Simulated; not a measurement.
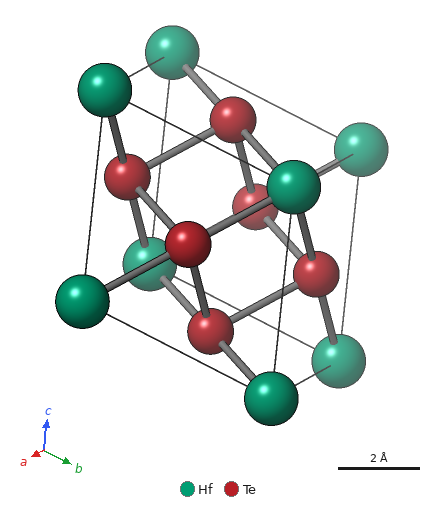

We look at a ball-and-stick model of the crystal slightly off an axis. Lines trace the edges of the simulation cell.

```yaml
crystal:
  lattice:
    - [-3.06403, 3.06403, 3.06403]
    - [3.06403, -3.06403, 3.06403]
    - [3.06403, 3.06403, -3.06403]
  atoms:
    - { symbol: Hf, position: [0.00000, 0.00000, 0.00000] }
    - { symbol: Te, position: [0.00000, 0.50000, 0.50000] }
    - { symbol: Te, position: [0.50000, 0.00000, 0.50000] }
    - { symbol: Te, position: [0.50000, 0.50000, 0.00000] }
```

Level of theory and settings: unnamed code, DFT PBE, scalar-relativistic, plane waves, PAW, E_cut = 420 eV, a 12×12×12 sampling of the Brillouin zone, Gaussian smearing of 0.1 eV, no spin polarisation.

> List the Bader charges.

Hf +1.42 e; Te -0.47 e.

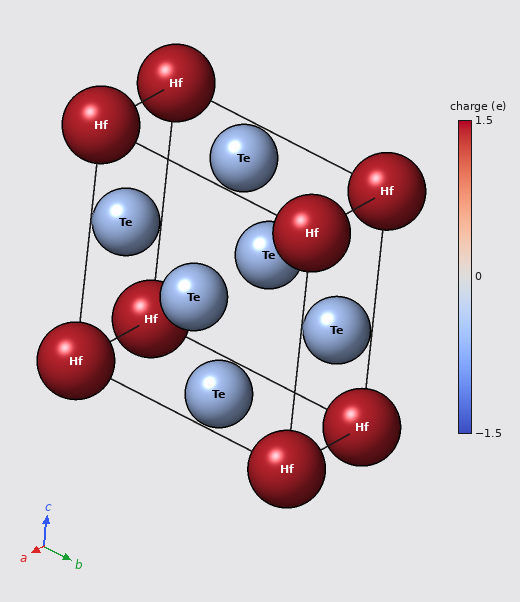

The atoms coloured by those charges.

It goes back to a random cell made by a generator, so it need not be a real form of the compound. Earlier steps of the study, as a rule a relaxation of our own, may have changed the cell and positions, so they can lie some per cent off the listed ones. A calculation with the program used it as input.

A run of the PBE single point behind this (4 atoms in its input) needed 75 s on one thread of Arm Neoverse V1, with a peak memory of 0.67 GiB. Command: `dft run input.yaml --threads 1 --pin off --max-ram 2560MiB --backend cpu --events-out ev --progress --plain --runs-dir out`. The host was shared, so the time is rough. The program was a development build.
